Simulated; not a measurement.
System: Ge, space group P6/mmm (No. 191).

Structure:
```
CELL_PARAMETERS angstrom
4.90877 0.00000 0.00000
-2.45438 4.25112 0.00000
0.00000 0.00000 2.78634
ATOMIC_POSITIONS crystal
Ge 0.00000 0.00000 0.00000
Ge 0.33333 0.66667 0.50000
Ge 0.66667 0.33333 0.50000
```

How it was computed, with an electronic-structure code: plane-wave DFT, scalar-relativistic PAW made under PBE with cores redone for the functional, no dispersion; the given relaxed cell is scaled uniformly, energy at zero smearing counts from the unscaled cell, pressure at the given Fermi-Dirac smearing is positive in compression. Level: PBE, no spin polarisation.

| setting | value |
| --- | --- |
| wave cutoff | 420 eV |
| smearing width | 0.1 eV |
| k mesh | 10×10×15 |

V(given) is 19.38 Å³/atom.

What does the calculation give for the energy change per atom and pressure against V/V(given)? The V/V(given) takes the values 0.88, 0.92, 0.96, 1.00, 1.04, 1.08, 1.12.

A third-order Birch–Murnaghan fit gives V0 = 19.44 Å³/atom, B0 = 63.1 GPa and B′ = 4.4. The energy change per atom is 72.76 meV at V/V(given) 0.88 and 42.74 meV at 1.12; the lowest computed point is at V/V(given) 1.00 (0.00 meV), in a single well. The pressure falls from 11.08 GPa at V/V(given) 0.88 to −5.47 GPa at 1.12, and changes sign near 1.00.

```tsv
V/V(given)	energy change per atom (meV)	pressure (GPa)
0.88	72.76	11.08
0.92	30.48	6.62
0.96	7.51	3.06
1.00	0.00	0.20
1.04	4.87	-2.10
1.08	19.74	-3.96
1.12	42.74	-5.47
```

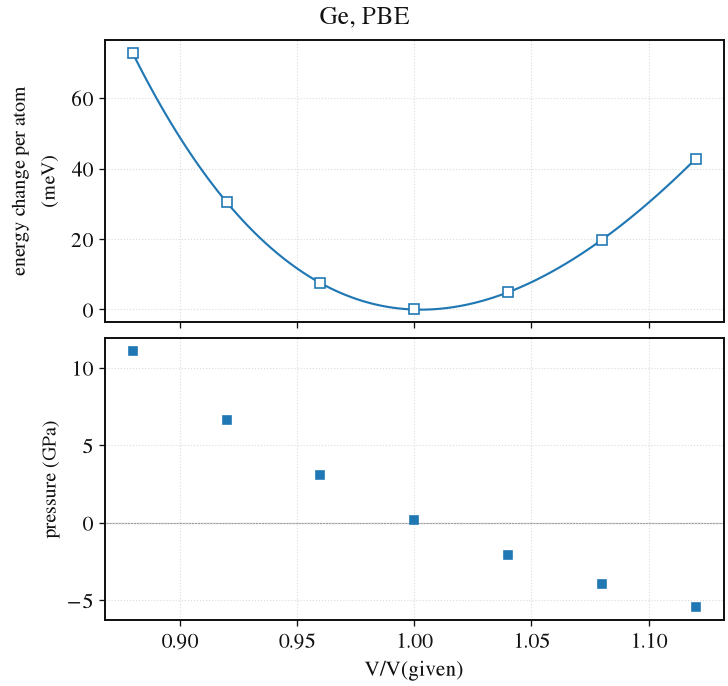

Run times: 7 timed runs behind this (PBE equation of state; inputs of 3 atoms) took 8.1 to 16 s of wall time each (median 15 s), on one thread (processor not recorded). The program was a development build.
